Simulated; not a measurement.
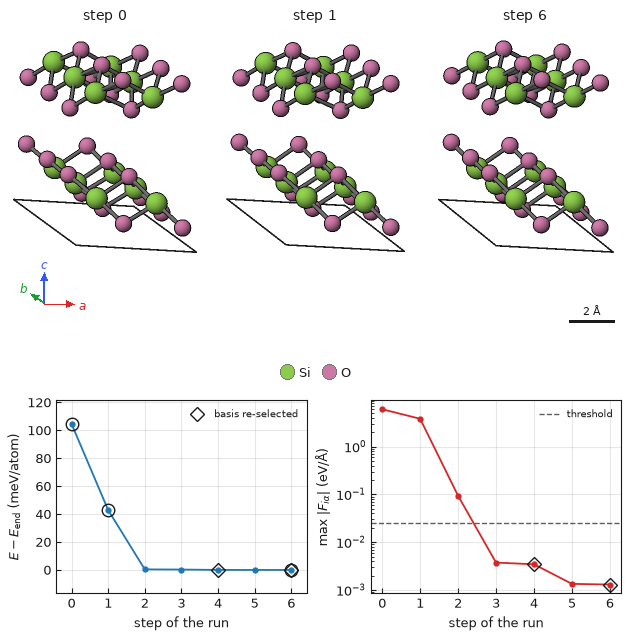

Frames of a relaxation of a free-standing layer of SiO$_{2}$ (a generated structure, set up in P1) (coarse preliminary run), marked on the history of the run. Style: ball-and-stick. Shown: the 1 × 3 repeat of the cell, outlined in the plane, without the vacuum, slightly off an axis.

The calculation used an electronic-structure code, DFT PBE+D3(BJ), scalar-relativistic, plane waves, PAW. Settings: plane-wave cutoff 420 eV; k-point mesh 6 × 6 × 1; occupations gaussian; smearing width 0.1 eV; no spin polarisation; cell and atoms relaxed; force threshold 0.025 eV/Å; at most 60 steps.

> Describe the path.

The largest move relative to the cell and the layer's centre is that of a Si atom, 0.16 Å within the plane. Largest moves by element: Si 0.16 Å, O 0.12 Å. In the plane the drawn cell goes a 5.546 → 5.374 Å (−3.1 %), b 8.076 → 8.062 Å (−0.2 %). Near-neighbour distances that change, for instance: O–Si 2.005 → 1.802 Å, O–Si 1.640 → 1.802 Å, Si–Si 2.529 → 2.687 Å, O–Si 1.676 → 1.802 Å. Bond angles that change, for instance: Si–O–Si 87.5° → 96.4°, Si–O–Si 105.2° → 96.4°, Si–O–Si 102.9° → 96.4°. Over 4 accepted moves (6 points after the start) the energy falls by 105 meV per atom. The largest force component goes from 6 to 0.0013 eV/Å. At 2 points the geometry stayed and the basis and grid were re-selected for the new cell (energy shift of 0.3 meV per atom at most each time). The run took 3.5 min on 1 thread of Intel(R) Xeon(R) 6975P-C (Granite Rapids) (shared host), peak memory 0.81 GiB. Energy changes below include the shifts from bases selected anew. From step 0 to 1: an O atom moves most (0.07 Å), energy −61.8 meV per atom. From step 1 to 6: a Si atom moves most (0.11 Å), energy −42.9 meV per atom.

```tsv
step	E − E(0), meV/atom	largest force component, eV/Å	note
0	0.00	6.0317	
1	-61.79	3.8112	
2	-104.27	0.0933	
3	-104.40	0.0037	
4	-104.65	0.0034	same geometry, new basis
5	-104.68	0.0013	
6	-104.68	0.0013	same geometry, new basis
```
